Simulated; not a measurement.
**CsCl: GW calculation**

- system: CsCl (Pm-3m, 2 atoms in the cell)
- method: G0W0 on LDA, plane waves, PAW, no spin polarisation

The structure was built on a prototype by a generator. The geometry comes from this level: r2SCAN. It belongs to a series of runs on one base structure; here: starting point. Figures and captions count atoms from 1; the log counts them from 0 in places.

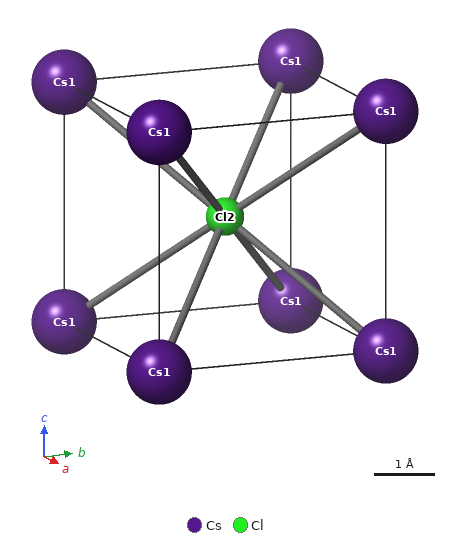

Figure 1. The structure as given in the input (ball-and-stick view of the cell of the calculation, seen slightly off an axis; atoms are numbered from 1 in the order of the input). Near neighbours in the crystal (not all of them lie inside the picture): Cs has 8 Cl at 3.59 Å; Cl has 8 Cs at 3.59 Å.

## Summary

| quantity | value |
| --- | --- |
| outcome | converged |
| space group (tolerance 0.01 Å) | Pm-3m (221) |
| electrons treated | 16 |
| free energy | −6552.9112 eV |
| Fermi energy | 2.625 eV |
| gap on the k-point mesh | 4.79 eV |
| quasiparticle gap on the mesh | 7.46 eV |
| hardware | 2 threads of AMD EPYC (Zen 5), 450 GiB of memory available, shared host |
| wall time | 16 s (CPU time 31 s) |
| peak memory | 0.63 GiB |

## Remarks

The GW levels are not extrapolated in basis or mesh.

## Input file
```yaml
crystal:
  lattice:
    - [4.1406759294, 0.0, 0.0]
    - [0.0, 4.1406759294, 0.0]
    - [0.0, 0.0, 4.1406759294]
  atoms:
    - { symbol: Cs, position: [0.0, 0.0, 0.0] }
    - { symbol: Cl, position: [0.5, 0.5, 0.5] }
kpoints:
  mp_grid: { grid: [4, 4, 4] }
hamiltonian:
  xc: lda
scf:
  occupations: { method: fixed }
gw:
  n_empty_bands: 267
  ecut_chi: 140
  qp_bands: [v2, c2]
  qp_kpoints: band_edges
  screening: { model: contour_deformation }
```

Launch command:
```bash
dft run input.yaml --threads 2 --pin off --max-ram 3686MiB --backend cpu --events-out ev --progress --plain --runs-dir out
```

## Log
```
Engine: dft, x86_64-unknown-linux-gnu
Pseudopotentials: kind: paw
Pseudopotential: Cs, paw, valence charge 9, recommended cutoff 420 eV (normal), Cs.paw
Pseudopotential: Cl, paw, valence charge 7, recommended cutoff 420 eV (normal), Cl.paw
Functional definition: SPW92
  exchange = slater_x
  correlation = pw_c
Crystal: 2 atoms, lattice volume = 70.993 Å³
Basis set: ecut = 420 eV, 1357 PW (Γ)
Bands: 12, of which v1, the nominal top of the filled ones, is band 8 counted from 1 (7 counted from 0)
Symmetry: 48 space group operations
Space group: Pm-3m (ITA 221), of the structure as read, at distance tolerance 4.1e-5 Å
k-points: 10 of 64
Non-local potential: Cs, projectors of the file, l = 0: 3, l = 1: 2, l = 2: 2, l = 3: 2
Non-local potential: Cl, projectors of the file, l = 0: 2, l = 1: 2, l = 2: 2
PAW form: soft (Blöchl's): semilocal exchange-correlation on the pseudo side does not see the compensation charge
PAW frozen core: Cs, regenerated for the run's functional, and the local potential with it (the file was generated under x = pbe(κ = 0.804, μ = 0.2195149727645171), c = pbe(β = 0.06672455060314922))
PAW frozen core: Cl, regenerated for the run's functional, and the local potential with it (the file was generated under x = pbe(κ = 0.804, μ = 0.2195149727645171), c = pbe(β = 0.06672455060314922))
PAW one-centre angular grid: Cs, 194 points (default); XC on 64 Gauss nodes
PAW one-centre angular grid: Cl, 110 points (default); XC on 64 Gauss nodes
Initial density: superposition of atomic densities (neutral atoms: chi_scale 0, normalization atom), corrected by the library's trained network
Initial wavefunctions: pseudopotential atomic-orbital guess
Functional: x = slater, c = lda
SCF iter   1: F=—  HF=-6552.918735 eV  |F-HF|=—  |Δ(HF+E_count)|=         —  Δρ=5.38e-3  dr2=2.52e-2  ethr=1.77e-3  ⟨swp⟩=5.2  Hψ=658  notcnv=0  defer=15
preconditioner: auto → none  [insulator: Δε(μ)=4.655 eV  Ē_g=11.809 eV  n_scr=6 (ndim 8)  ℏωp=16.5 eV  f_vac=0.000  ε∞_Penn≈2.9]
SCF iter   2: F=—  HF=-6552.911936 eV  |F-HF|=—  |Δ(HF+E_count)|=   6.80e-3  Δρ=2.51e-3  dr2=2.61e-3  ethr=1.57e-4  ⟨swp⟩=2.4  Hψ=265  notcnv=0  defer=17
SCF iter   3: F=—  HF=-6552.911312 eV  |F-HF|=—  |Δ(HF+E_count)|=   6.24e-4  Δρ=1.04e-3  dr2=5.07e-4  ethr=1.63e-5  ⟨swp⟩=2.0  Hψ=189  notcnv=0  defer=17
SCF iter   4: F=—  HF=-6552.911202 eV  |F-HF|=—  |Δ(HF+E_count)|=   1.10e-4  Δρ=5.18e-5  dr2=9.01e-7  ethr=3.17e-6  ⟨swp⟩=1.4  Hψ=139  notcnv=0  defer=7
iter 5 did not close the SCF: its close was put off for the readings that it lacked (scf_convergence_deferred on its scf_iter line)
SCF iter   5: F=-6552.911202 eV  HF=-6552.911202 eV  |F-HF|=2.34e-9  |Δ(HF+E_count)|=   3.50e-7  Δρ=1.66e-5  dr2=7.63e-8  ethr=5.63e-9  ⟨swp⟩=2.2  Hψ=198  notcnv=0
SCF iter   6: F=-6552.911202 eV  HF=-6552.911202 eV  |F-HF|=3.13e-9  |Δ(HF+E_count)|=   8.18e-9  Δρ=2.05e-6  dr2=4.15e-9  ethr=4.77e-10  ⟨swp⟩=3.2  Hψ=586  notcnv=0
SCF 1 converged in 6 iterations: F = -6552.911202 eV  dr2 = 4.15e-9
  greatest PAW one-centre occupation: 0.928 electrons in one spin orbital (limit 2), on the Cs atom at site 0 (counted from 0), in its partial waves of l = 0
NSCF: frozen V_eff on 10 k-points
G₀W₀ screening: q 1/10
G₀W₀ screening: q 2/10 (q-point 4)
G₀W₀ screening: q 3/10 (q-point 5)
G₀W₀ screening: q 4/10 (q-point 8)
G₀W₀ screening: q 5/10 (q-point 7)
G₀W₀ screening: q 6/10 (q-point 2)
G₀W₀ screening: q 7/10 (q-point 9)
G₀W₀ screening: q 8/10 (q-point 3)
G₀W₀ screening: q 9/10 (q-point 6)
G₀W₀ screening: q 10/10
G₀W₀ self-energy: k 1/8
G₀W₀ self-energy: k 2/8
G₀W₀ self-energy: k 3/8
G₀W₀ self-energy: k 4/8
G₀W₀ self-energy: k 5/8
G₀W₀ self-energy: k 6/8
G₀W₀ self-energy: k 7/8
G₀W₀ self-energy: k 8/8
SCF converged after 6 iterations
Free energy (F): -6552.911202 eV
Harris-Foulkes:  -6552.911202 eV  (|F-HF|=3.13e-9)
Internal energy: -6552.911202 eV  (E = F + TS)
E sigma→0 (E₀):  -6552.911202 eV
Fermi energy:    2.625208 eV
--- Per-component energies (eV) ---
  E_band       = -60.222396
  E_kinetic    = 303.543615
  E_local      = -434.055426  (includes V_loc(G=0)·N_el)
  E_nonlocal   = 62.693811
  E_hartree    = 138.859356
  E_xc         = -279.253803
  E_vxc        = -248.775662  (∫ρ·V_xc dr)
  E_paw        = -5528.108889  (= ΣΔE_a)
  E_vpaw       = -21.348871  (= ΣTr[D̂ρ^β])
  E_aug_tail   = 0.000098  (compensation charges beyond the density's cutoff)
  E_ewald      = -817.051012
  E_core_change = 0.461048  (= ΣΔE_core)
  E_smearing   = -0.000000  (= −TS)
  E_closure    = 0.000000  (closes the sum)
  Σ components = -6552.911202   (vs F -6552.911202, Δ=0.00e0)
--- Band table (eV; the first three rows and the last of 10) ---
  k-point 0: bands = ["-16.7828", "-9.4686", "-3.2061", "-3.2061", "-3.2061", "2.6252", "2.6252", "2.6252", "7.4122", "7.7780", "7.7780", "12.5302"]
  k-point 1: bands = ["-16.7433", "-9.4879", "-3.4982", "-3.1356", "-3.1356", "1.9427", "2.5114", "2.5114", "8.1777", "8.6465", "9.1697", "12.1046"]
  k-point 2: bands = ["-16.7030", "-9.5114", "-3.7491", "-3.0619", "-3.0619", "1.4096", "2.3908", "2.3908", "8.8172", "9.9095", "11.0777", "11.3111"]
  k-point 9: bands = ["-16.5706", "-9.2973", "-3.7479", "-3.7479", "-3.7479", "1.5076", "1.5076", "1.5076", "10.9070", "10.9070", "10.9070", "12.6796"]
--- G₀W₀: contour deformation, 6 samples at zero and on the imaginary axis and 1 off it, 64 q-points, 267 empty bands' worth ---
  eigenvalues of the whole cell's RPA ε∞ on this k-mesh (on a slab, of 1 + 4πα/V) = 2.7640, 2.7640, 2.7640; static W/v taken at q = 0 is 0.361800
  bands read: the sum over 275 bands ends inside a degenerate multiplet in 1 slot, whose members it reads at an even weight; the widest, k=9: bands 275 to 277 (counted from 1) at 1/3 each
  gw.qp_kpoints: band_edges: 8 of 10 stored k-points solved, in 1 pass; an edge of the gap read off the rows below is read off those points alone
    valence top: of the k-points left out ik 8 came nearest to being solved in a further pass, in band 8 (counted from 1, as in the quasiparticle table): it holds the edge there only if its correction is more favourable than any solved in that band by at least 0.645 eV; those differ by 0.028 eV
    conduction bottom: of the k-points left out ik 8 came nearest to being solved in a further pass, in band 9 (counted from 1, as in the quasiparticle table): it holds the edge there only if its correction is more favourable than any solved in that band by at least 2.185 eV; those differ by 0.102 eV
    ik  band        ε_KS         Σx   Σc(E_QP)       V_xc       Z   E_QP_lin       E_QP  E_QP is
     0     7      2.6252   -20.6920     2.6086   -16.5408  0.7810     1.0509     1.0827  root
     0     8      2.6252   -20.6920     2.6086   -16.5408  0.7810     1.0509     1.0827  root
     0     9      7.4122    -5.3282    -3.5434    -9.9999  0.8510     8.5506     8.5405  root
     0    10      7.7780    -4.1883    -3.4589    -8.7538  0.8504     8.8949     8.8846  root
     1     7      2.5114   -20.4447     2.6419   -16.2489  0.7798     0.9243     0.9575  root
     1     8      2.5114   -20.4447     2.6419   -16.2489  0.7798     0.9243     0.9575  root
     1     9      8.1777    -4.2289    -3.5480    -8.9133  0.8485     9.3256     9.3142  root
     1    10      8.6465    -6.3518    -3.6092   -11.1275  0.8399     9.8251     9.8130  root
     2     7      2.3908   -20.1726     2.6761   -15.9319  0.7785     0.7915     0.8261  root
     2     8      2.3908   -20.1726     2.6761   -15.9319  0.7785     0.7915     0.8261  root
     2     9      8.8172    -4.4170    -3.7263    -9.3411  0.8441    10.0291    10.0150  root
     2    10      9.9095    -6.9617    -3.8133   -12.0436  0.8272    11.1957    11.1781  root
     3     7      2.3662   -20.3779     2.6147   -16.2029  0.7816     0.7724     0.8060  root
     3     8      2.4972   -20.4086     2.6577   -16.1932  0.7792     0.9059     0.9395  root
     3     9      8.6199    -5.1303    -3.6170    -9.9266  0.8436     9.8118     9.7991  root
     3    10      9.1774    -5.1850    -3.6659   -10.0255  0.8442    10.3647    10.3520  root
     4     7      2.2675   -20.1428     2.6511   -15.9216  0.7801     0.6626     0.6975  root
     4     8      2.4773   -20.3433     2.6715   -16.1110  0.7786     0.8825     0.9164  root
     4     9      8.7738    -4.9992    -3.6386    -9.8344  0.8440     9.9837     9.9704  root
     4    10      9.2826    -5.2226    -3.6369   -10.0257  0.8433    10.4611    10.4488  root
     5     7      2.1875   -20.2851     2.6412   -16.0648  0.7814     0.5731     0.6085  root
     5     8      2.5688   -20.5417     2.6705   -16.3135  0.7787     0.9778     1.0111  root
     5     9      8.2664    -4.4861    -3.5596    -9.2231  0.8498     9.4557     9.4437  root
     5    10      8.3807    -4.8889    -3.5143    -9.5242  0.8478     9.5120     9.5016  root
     6     7      2.1448   -19.8616     2.6649   -15.6206  0.7796     0.5327     0.5687  root
     6     8      2.1540   -19.9857     2.6670   -15.7478  0.7793     0.5473     0.5830  root
     6     9      9.8854    -5.9754    -3.8242   -11.0295  0.8366    11.1307    11.1153  root
     6    10     10.0975    -5.1891    -3.8436   -10.2904  0.8366    11.3726    11.3552  root
     7     7      1.9164   -19.3375     2.7233   -15.0230  0.7772     0.2865     0.3252  root
     7     8      2.3526   -20.3259     2.6457   -16.1136  0.7803     0.7517     0.7860  root
     7     9      9.5015    -5.3841    -3.6918   -10.2918  0.8415    10.7311    10.7174  root
     7    10      9.9642    -4.8473    -3.7499    -9.8654  0.8433    11.2481    11.2325  root
```

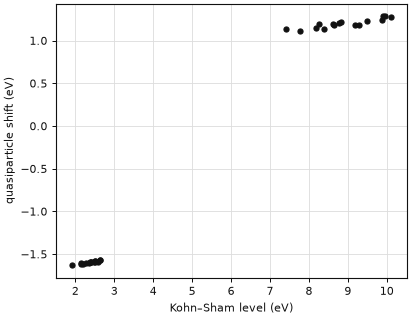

Figure 2. Quasiparticle corrections (linearised) against the Kohn–Sham levels, for the bands and k-points computed. On this mesh the gap goes from 4.79 to 7.46 eV.

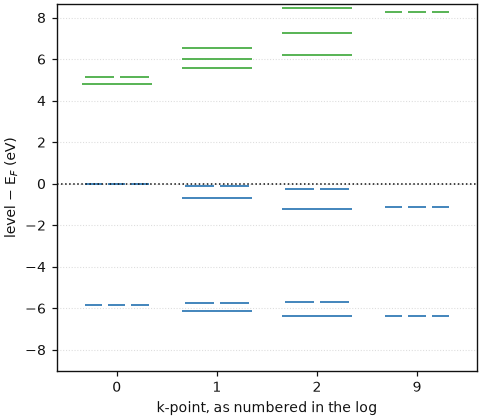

Figure 3. Kohn–Sham levels near the Fermi level (dotted) at the few k-points that the log prints; levels within 0.02 eV of each other stand side by side. Among these points the highest filled and lowest empty levels are 4.79 eV apart, which is the gap on the mesh.
